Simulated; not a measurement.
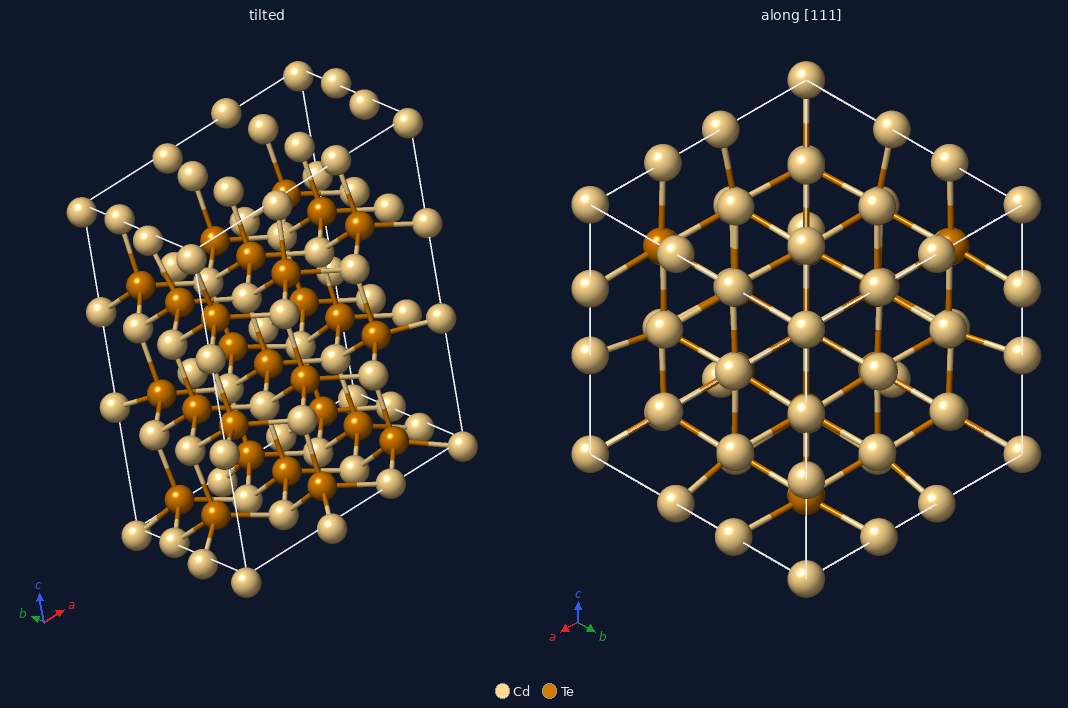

An orthographic ball-and-stick view of the structure, slightly off an axis and along [111]. The parallelepiped is the simulation cell. Cell: a = 13.598 Å, b = 13.598 Å, c = 13.598 Å, α = 60.00°, β = 60.00°, γ = 60.00°.

Caption:

The material is Cd₂₇Te₂₆. Space group F-43m (No. 216), lattice face-centred cubic. Cell content: 27 Cd, 26 Te, that is 1 formula unit. The Te atoms are each bonded to four Cd in a distorted tetrahedral arrangement at about 2.7 to 2.8 Å. The numbers of neighbours within bonding distance are Cd 3 to 4 (mean 3.9). The bonds build a three-dimensional framework.

The structure comes from a structure as deposited in the Crystallography Open Database, repeated into a supercell with a point defect put in. Earlier steps of the study, as a rule a relaxation of our own, may have changed the cell and positions, so they can lie some per cent off the listed ones. A calculation with the program used it as input.

Timing: the run behind this (53 atoms in its input) took 4.4 min of wall time on 4 threads of Arm Neoverse V2, with a peak memory of 9 GiB. The host was shared, so the time is rough. The program was a development build.
